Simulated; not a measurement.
System: Li$_{3}$Pb.

Input file:

```
crystal:
  lattice:
    - [4.0134213089, 2.317149873, 2.7333752617]
    - [-4.0134213089, 2.317149873, 2.7333752617]
    - [0.0, -4.6342997461, 2.7333752616]
  atoms:
    - { symbol: Li, position: [0.75, 0.4709784222, 0.0290215778] }
    - { symbol: Li, position: [0.25, 0.5290215778, 0.9709784222] }
    - { symbol: Li, position: [0.5290215778, 0.9709784222, 0.25] }
    - { symbol: Li, position: [0.4709784222, 0.0290215778, 0.75] }
    - { symbol: Li, position: [0.0290215778, 0.75, 0.4709784222] }
    - { symbol: Li, position: [0.9709784222, 0.25, 0.5290215778] }
    - { symbol: Pb, position: [0.5, 0.5, 0.5] }
    - { symbol: Pb, position: [0.0, 0.0, 0.0] }
basis:
  ecutwfc: 420
kpoints:
  mp_grid: { grid: [6, 6, 6] }
  band_path:
    path:
      - [[0.0, 0.0, 0.0], [0.5, 0.0, 0.0], [0.5, -0.5, 0.5], [0.3985871, -0.6014129, 0.3985871]]
      - [[0.3985871, 0.3985871, 0.3985871], [0.0, 0.0, 0.0], [0.5, -0.5, 0.0]]
    npoints: 14
hamiltonian:
  xc: pbe
scf:
  occupations: { method: gaussian, width: 0.1 }
  n_extra_bands: 20
output:
  forces: true
  stress: true
  eigenvalues: true
  populations: true
  dos: { projected: true, de: 0.02, nscf_kmesh: { grid: [8, 8, 8] } }
  bader: true
  write_density: true
  write_potential: true
  elf: true
  volumetric_format: npy
```

Launched as:

```sh
dft run input.yaml --threads 4 --pin off --max-ram 8192MiB --backend cpu --events-out ev --progress --plain --runs-dir out
```

Below, planes, directions and counts refer to the conventional cell (a = 8.03 Å, b = 8.03 Å, c = 8.20 Å, α = 90.00°, β = 90.00°, γ = 120.00°).

Space group R-3c; a structure generated by program, which may or may not match a known phase.

Computed with DFT PBE, scalar-relativistic, plane waves, PAW.

### What will maps of the valence pseudo-density and electron localisation function show?

Li–Li (2.73 Å): ρ at the midpoint is about 0.06 e/Å³; the ELF is about 0.25 at the midpoint; no localised pair shows between them.
Li–Pb (3.00 Å): ρ at the midpoint is about 0.17 e/Å³; the ELF peaks at about 0.55 in the valence shell of Pb, 1.6 Å from its nucleus, and is about 0.55 at the midpoint.
Li–Li (2.84 Å): ρ is about 0.05 e/Å³ halfway; the ELF is about 0.25 at the midpoint; no localised pair shows between them.
Bader's partition of the density gives Li +0.82 and Pb −2.46 e.

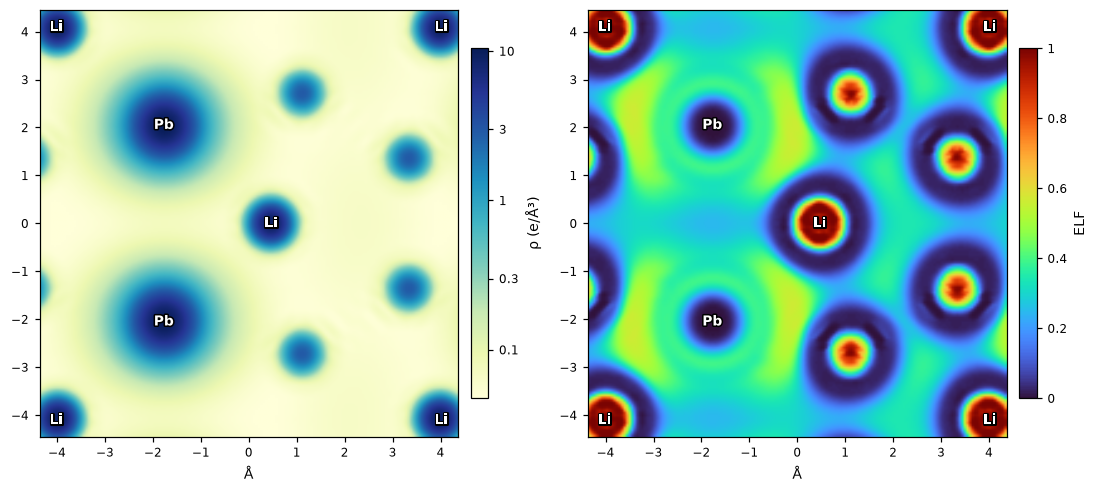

Computed valence pseudo-density and electron localisation function on the (100) plane of the conventional cell, in this order. Atoms just off the plane (Li, 0.4 Å away) can leave unmarked features too.

Core electrons are frozen (PAW), and the valence fields are smoothed inside the atomic spheres.

Run time: the PBE single point behind this (8 atoms in its input) took 29 s (wall time) on 4 threads of Arm Neoverse V1, with a peak memory of 0.61 GiB. The host was shared with other jobs. The program was a development build.
